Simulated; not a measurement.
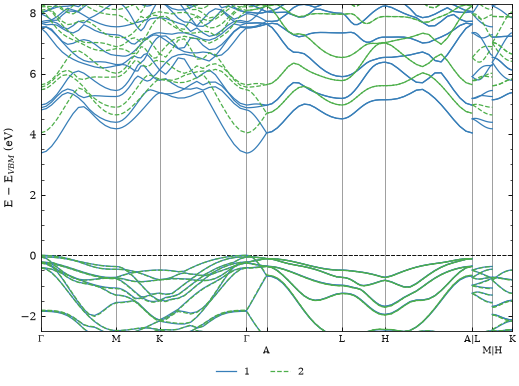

Band structures of MgS, space group P6_3mc, 8 atoms in the cell, by two methods on the same cell. Each is counted from its own valence-band top.

**Which curve is which? The methods: PBE, r2SCAN.**

1 is PBE; 2 is r2SCAN. PBE gives a gap of 3.37 eV along the path and r2SCAN gives a gap of 4.04 eV along the path.

Settings. PBE: DFT PBE, scalar-relativistic, plane waves, PAW, no spin polarisation, 6×6×2 k mesh, 420 eV cutoff. r2SCAN: DFT r2SCAN, scalar-relativistic, plane waves, PAW, no spin polarisation, 6×6×2 k mesh, 500 eV cutoff, Gaussian smearing of 0.02 eV.

The structure is an invented one, so it need not be a known or stable phase.

Wall times with 8 atoms in the input: PBE single point, 2.4 min; r2SCAN single point, 3.7 min. They ran on one thread of Arm Neoverse V1. This isn't a like-for-like benchmark. The hosts were shared, and the program was a development build.
